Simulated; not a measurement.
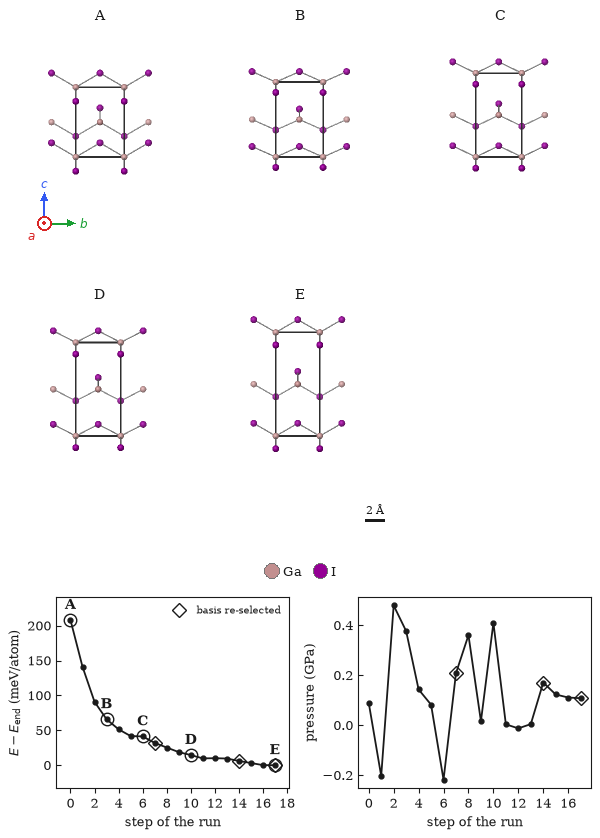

Frames of a relaxation of crystalline GaI₂ (built on the tetragonal zirconia_137 type) (coarse preliminary run), marked on the history of the run. The picture is a ball-and-stick view of the cell of the calculation, seen along the a axis.

Case: tetragonal zirconia type (P4_2/nmc, No. 137).

The calculation used DFT PBE, scalar-relativistic, plane waves, PAW.

Input file:
```yaml
crystal:
  lattice:
    - [5.339361053, 0.0, 0.0]
    - [0.0, 5.339361053, 0.0]
    - [0.0, 0.0, 7.6866250024]
  atoms:
    - { symbol: Ga, position: [0.0, 0.0, 0.0] }
    - { symbol: Ga, position: [0.5, 0.5, 0.5] }
    - { symbol: I, position: [0.0, 0.5, 0.203] }
    - { symbol: I, position: [0.0, 0.5, 0.703] }
    - { symbol: I, position: [0.5, 0.0, 0.297] }
    - { symbol: I, position: [0.5, 0.0, 0.797] }
basis:
  ecutwfc: 420
kpoints:
  mp_grid: { grid: [4, 4, 2] }
hamiltonian:
  xc: pbe
scf:
  occupations: { method: gaussian, width: 0.1 }
  lower_state_search: "off"
output:
  forces: true
  stress: true
  eigenvalues: true
relax:
  adjacent_minimum: "off"
  f_tol: 0.04
  max_steps: 70
  cell: { stress_tol: 0.4 }
```

Launched with:
```bash
dft run input.yaml --threads 1 --pin off --max-ram 2560MiB --backend cpu --events-out ev --progress --plain --runs-dir out
```

> Describe the path.

Over 14 accepted moves (17 points after the start) the energy falls by 208 meV per atom. Largest force component: 0.58 eV/Å at the start, 0.0007 eV/Å at the end. Pressure: 0.09 GPa at the start and 0.11 GPa at the end. At 3 points the geometry stayed and the basis and grid were re-selected for the new cell (energy shift of 9.2 meV per atom at most each time). The largest moves relative to the cell, 0.92 Å, are those of I3, I4, I5 and I6. I3 goes along −c. Ga stays in place. Cell: a = b 5.339 → 4.848 Å (−9.2 %), c 7.687 → 11.419 Å (+48.6 %). Volume +22.5 %. Near-neighbour distances that change, for instance: Ga1–I3 3.092 → 2.798 Å. The space group stays P4_2/nmc (No. 137). From step 0 to 3: I atoms move most (0.52 Å), volume +2.2 %, energy −142 meV per atom. From step 3 to 6: I atoms move most (0.06 Å), volume +6.1 %, energy −24.6 meV per atom. From step 6 to 10: I atoms move most (0.09 Å), volume +6.2 %, energy −26.7 meV per atom. From step 10 to 17: I atoms move most (0.02 Å), volume +6.3 %, energy −14.6 meV per atom.

Limits of the set-up: the k-point mesh is coarse for a cell with partly filled bands; layers or molecules are held without a dispersion correction, so any spacing between them is unreliable.

Cost: the PBE cell relaxation behind this (6 atoms in its input) took 4 min of wall time on one thread of Intel Xeon Platinum 8259CL (Skylake/Cascade Lake), with a peak memory of 0.61 GiB. The host was shared, so the time is rough. The program was a development build.
